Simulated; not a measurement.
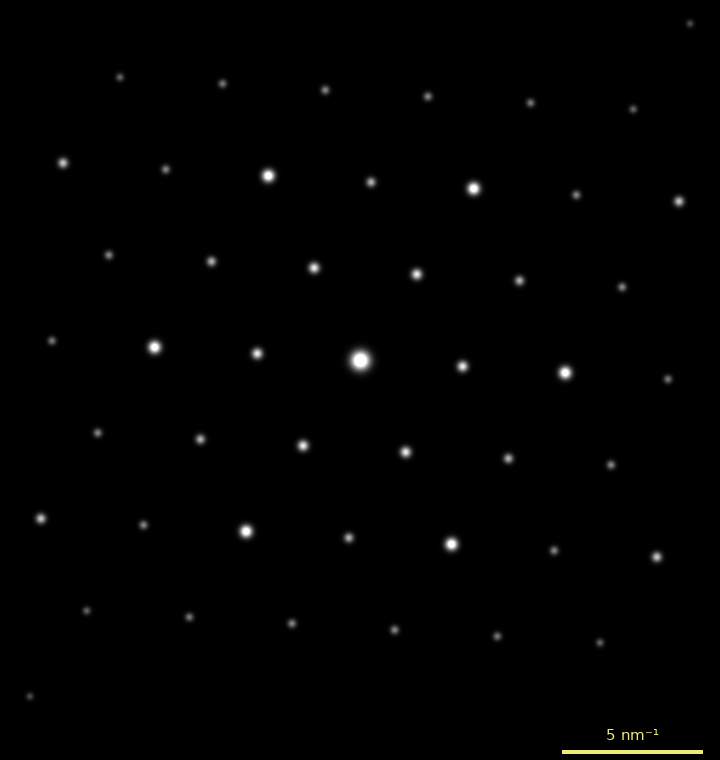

Simulated selected-area electron diffraction pattern (200 kV, kinematic approximation, thin crystal, B = 0.5 Å² for all atoms).

Phase: HfW₂, space group Fd-3m (No. 227), a = 7.663 Å. Structure: coordinates from a relaxation (final pressure about -3.7 GPa) with the program, DFT, PAW plane waves, pbe; the starting structure was generated, so it need not be a known form of this composition.

```tsv
atom	site	symmetry	x	y	z
W	16c	.-3m	0.1250	0.6250	0.6250
Hf	8b	-43m	0.5000	0.0000	0.0000
```

**Determine the zone axis from the geometry of the pattern.**

The spots form a hexagonal net with both shortest vectors at d = 2.71 Å, 60.0° apart. They index as -2 2 0 and -2 0 2, so the zone axis is [111] (or an equivalent direction of <111>).

The run behind this (6 atoms in its input) needed 20 s of wall time on 2 threads of AMD EPYC 9R45 (Zen 5). The host was shared, and the program was a development build.
